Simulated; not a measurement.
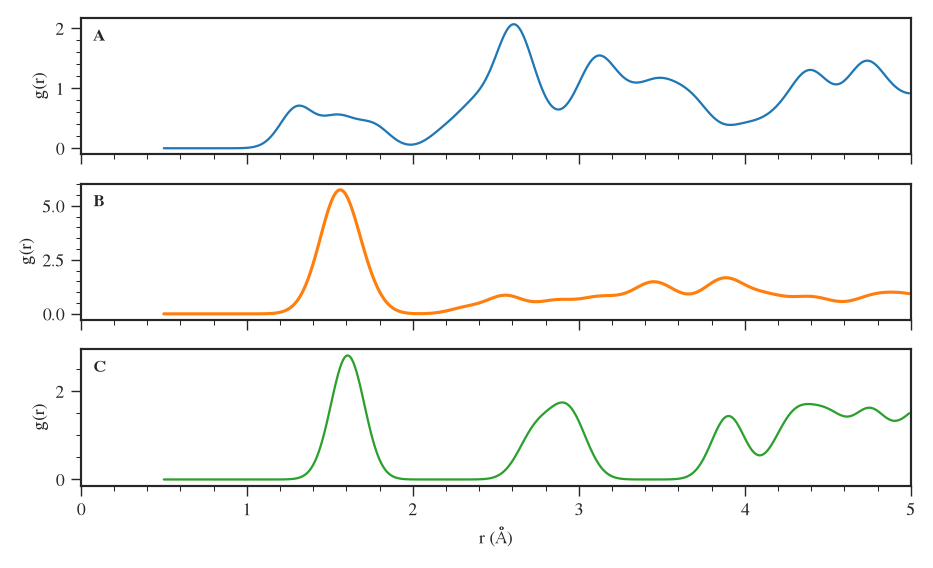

Calculated partial radial distribution functions of P₂O₅ (periodic cell with a defect put in), each distance broadened by a Gaussian of σ = 0.10 Å. Basis of the simulation: a model structure set up as the input of an electronic-structure calculation (not necessarily at equilibrium).

```cif
data_structure
_symmetry_space_group_name_H-M 'P1'
_symmetry_Int_Tables_number 1
_cell_length_a 4.7532
_cell_length_b 5.1744
_cell_length_c 8.5601
_cell_angle_alpha 98.594
_cell_angle_beta 97.684
_cell_angle_gamma 114.651
_cell_volume 184.64
loop_
_atom_site_label
_atom_site_type_symbol
_atom_site_symmetry_multiplicity
_atom_site_Wyckoff_symbol
_atom_site_fract_x
_atom_site_fract_y
_atom_site_fract_z
_atom_site_occupancy
O1 O 1 a 0.98311 0.62852 0.65137 1
P1 P 1 a 0.00982 0.34348 0.35682 1
P2 P 1 a 0.10832 0.25920 0.85289 1
P3 P 1 a 0.40675 0.24833 0.14732 1
O2 O 1 a 0.67002 0.49662 0.60937 1
O3 O 1 a 0.86405 0.02605 0.37855 1
O4 O 1 a 0.76637 0.11173 0.89040 1
O5 O 1 a 0.24512 0.91528 0.10072 1
O6 O 1 a 0.16494 0.51823 0.76881 1
O7 O 1 a 0.76931 0.40738 0.23290 1
O8 O 1 a 0.15355 0.00957 0.73294 1
O9 O 1 a 0.28063 0.42053 0.26714 1
P4 P 1 a 0.17595 0.64865 0.49289 1
O10 O 1 a 0.39491 0.41174 0.02669 1
```

Question: Which pair of elements belongs to which panel?

Answer: panel A is O–O (first distance 1.32 Å); panel B is O–P (first distance 1.44 Å); panel C is P–P (first distance 1.62 Å).

Question: Give the first two coordination shells of each pair (distances closer than 0.12 Å counted as one shell; neighbours averaged over all atoms of the first element).

Answer:
```json
{"pair": "O–O", "first shell (Å)": "1.32", "neighbours in it": "0.2 O per O", "second shell (Å)": "1.56", "neighbours in the second": "0.2"}
{"pair": "O–P", "first shell (Å)": "1.44–1.73", "neighbours in it": "1.2 P per O", "second shell (Å)": "2.33", "neighbours in the second": "0.1"}
{"pair": "P–P", "first shell (Å)": "1.62", "neighbours in it": "0.5 P per P", "second shell (Å)": "2.74", "neighbours in the second": "0.5"}
```
